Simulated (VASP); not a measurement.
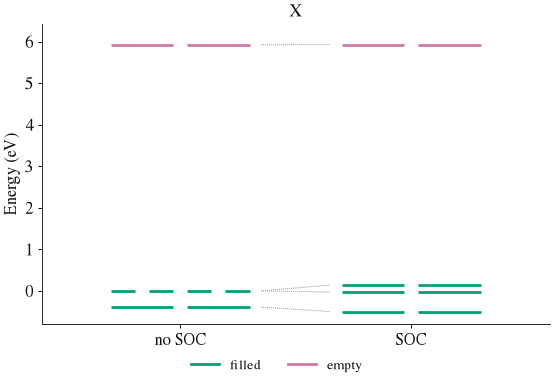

Levels at X, each bar one state with spin counted. Zero is the valence top without spin-orbit coupling, and the two sets are aligned on the mean of the six top valence states at X.

System: zincblende RbBr, space group F-43m, 2 atoms in the primitive cell, relaxed with r2SCAN; cubic a = 7.739 Å. Run without spin-orbit coupling: PBE, VASP PAW recommended PBE set, 6×6×6 k mesh, 520 eV cutoff, Fermi-Dirac smearing of 0.02 eV (VASP 6.6.1). Run with it: PBE, VASP PAW recommended PBE set, 6×6×6 k mesh, 520 eV cutoff, Gaussian smearing of 0.01 eV (VASP 6.6.1). Neither carries moments.

> How does spin-orbit coupling change the valence top at X?

Without it a twofold level lies 0.392 eV above a single one. The coupling mixes them into three pairs, the lower two 0.169 and 0.636 eV under the top one.

> What happens to the direct gaps?

The vertical gap goes from 5.92 to 5.79 eV at X.

> And the smallest gap over all k points computed?

It narrows from 4.08 eV (valence top at X, conduction bottom at Γ) to 3.94 eV.

LDA, GGA and most meta-GGA functionals understate gaps. The usual form of RbBr is rocksalt.
